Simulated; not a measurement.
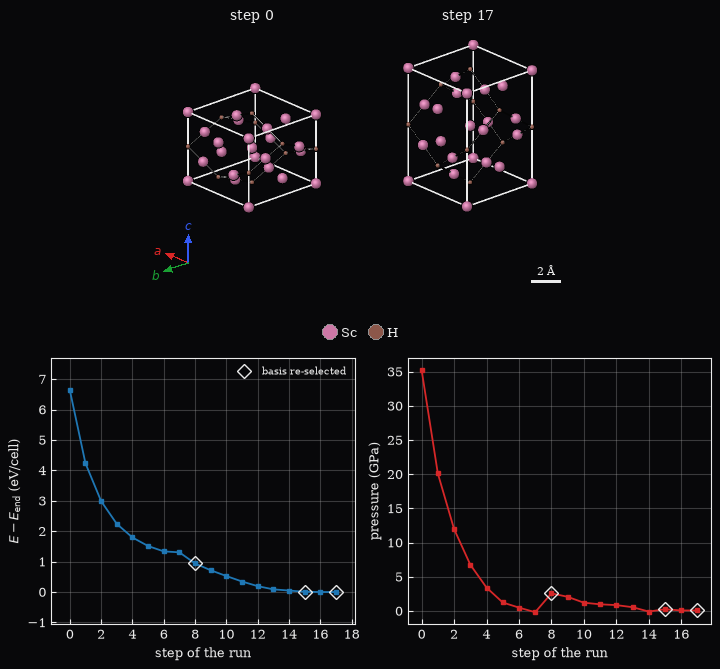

First and last geometry of a relaxation of crystalline Sc₃H (a generated structure, set up in I4_1/amd) (coarse preliminary run), with the history of the run. A ball-and-stick model of the conventional cell (2 times the calculation's cell), seen from a free direction. Lengths and directions refer to the drawn axes.

Theory: DFT PBE, scalar-relativistic, plane waves, PAW.

Input file:
```yaml
crystal:
  lattice:
    - [-3.21486959, 3.21486959, 2.65888312]
    - [3.21486959, -3.21486959, 2.65888312]
    - [3.21486959, 3.21486959, -2.65888312]
  atoms:
    - { symbol: Sc, position: [0.375, 0.625, 0.75] }
    - { symbol: Sc, position: [0.875, 0.625, 0.25] }
    - { symbol: Sc, position: [0.375, 0.125, 0.75] }
    - { symbol: Sc, position: [0.375, 0.625, 0.25] }
    - { symbol: Sc, position: [0.75, 0.25, 0.5] }
    - { symbol: Sc, position: [0.0, 0.0, 0.0] }
    - { symbol: H, position: [0.5, 0.5, 0.0] }
    - { symbol: H, position: [0.25, 0.75, 0.5] }
basis:
  ecutwfc: 420
kpoints:
  mp_grid: { grid: [4, 4, 4] }
hamiltonian:
  xc: pbe
scf:
  occupations: { method: gaussian, width: 0.1 }
  lower_state_search: "off"
output:
  forces: true
  stress: true
  eigenvalues: true
relax:
  adjacent_minimum: "off"
  f_tol: 0.04
  max_steps: 70
  cell: { stress_tol: 0.4 }
```

Command:
```bash
dft run input.yaml --threads 1 --pin off --max-ram 2560MiB --backend cpu --events-out ev --progress --plain --runs-dir out
```

Q: What do the curves and the structures tell?

A: It converged. No atom moves by more than 0.005 Å relative to the cell. Cell: a = b 6.430 → 6.212 Å (−3.4 %), c 5.318 → 8.725 Å (+64.1 %). Volume +53.1 %. Some distances before and after: Sc1–Sc5 2.561 → 3.622 Å, Sc1–Sc3 2.633 → 3.095 Å, Sc1–H7 1.739 → 1.898 Å, Sc1–Sc2 3.215 → 3.106 Å. Bond angles that change, for instance: Sc1–H7–Sc2 135.1° → 109.8°, Sc1–H7–Sc3 98.4° → 109.3°. The space group, which depends on the tolerance, stays I4_1/amd (No. 141). After 14 accepted moves (17 points after the start) the energy has fallen by 6.640 eV per cell of the calculation. All forces vanish by symmetry, so only the cell relaxes. The pressure goes from 35.26 to 0.07 GPa. At 3 points the geometry stayed and the basis and grid were re-selected for the new cell (energy shift of 0.365 eV per cell of the calculation at most each time).

Time and hardware: the PBE cell relaxation behind this (8 atoms in its input) took 80 s on one thread of Arm Neoverse V2, with a peak memory of 0.44 GiB. The host was shared, so the time is rough. The program was a development build.
